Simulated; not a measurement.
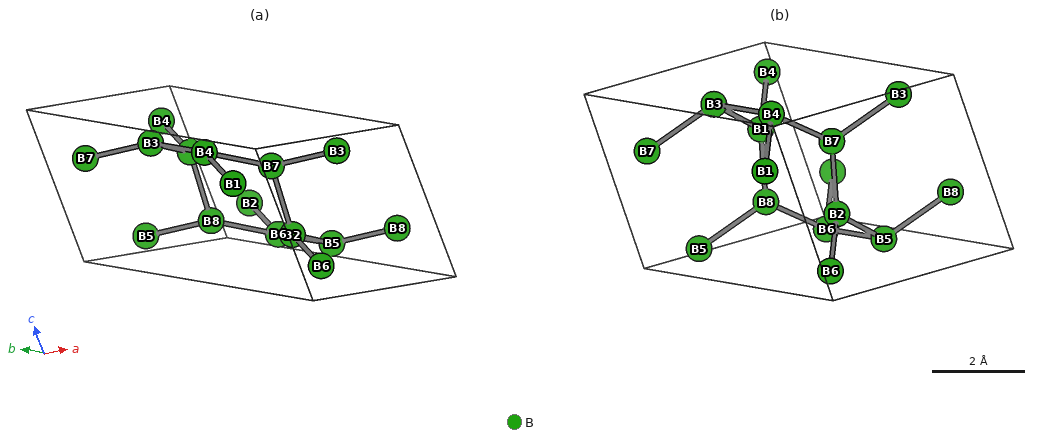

The structure of a crystal of B (a generated structure, set up in C2/m) (coarse preliminary run) before (left) and after (right) a relaxation, at one scale.

Style: ball-and-stick. Shown: the conventional cell (2 times the calculation's cell), from a free direction. Lengths and directions refer to the drawn axes.

Theory: DFT PBE, scalar-relativistic, plane waves, PAW. Set-up: plane-wave cutoff 420 eV; k-point mesh 6 × 6 × 6; occupations gaussian; smearing width 0.1 eV; no spin polarisation; cell and atoms relaxed; force threshold 0.04 eV/Å; at most 70 steps.

Q: What changed between the two?

A: The largest moves relative to the cell, 0.71 Å, are those of B3, B4, B5 and B6. B6 goes roughly along [−3 1 −1]. Cell: a 4.387 → 5.554 Å (+26.6 %), b 7.080 → 5.842 Å (−17.5 %), c 3.980 → 4.468 Å (+12.3 %), β 116.4° → 109.4°. Volume +23.5 %. Among the contacts that change: B1–B8 2.270 → 2.971 Å, B3–B6 2.399 → 1.839 Å, B3–B5 2.171 → 1.758 Å, B1–B7 2.514 → 2.198 Å. Bond angles that change, for instance: B1–B8–B3 137.3° → 171.8°, B2–B6–B5 153.7° → 121.7°, B1–B6–B8 83.4° → 115.3°. The space group stays C2/m (No. 12). Over 16 accepted moves (18 points after the start) the energy falls by 935 meV per atom. The largest force component goes from 3.3 to 0.012 eV/Å. The pressure goes from 40.12 to 0.01 GPa. At 2 points the geometry stayed and the basis and grid were re-selected for the new cell (energy shift of 35.2 meV per atom at most each time).

Timing: the PBE cell relaxation behind this (8 atoms in its input) needed 1.7 min (wall time) on one thread of Arm Neoverse V1, with a peak memory of 0.35 GiB. Command: `dft run input.yaml --threads 1 --pin off --max-ram 2560MiB --backend cpu --events-out ev --progress --plain --runs-dir out`. The host was shared with other jobs. The program was a development build.
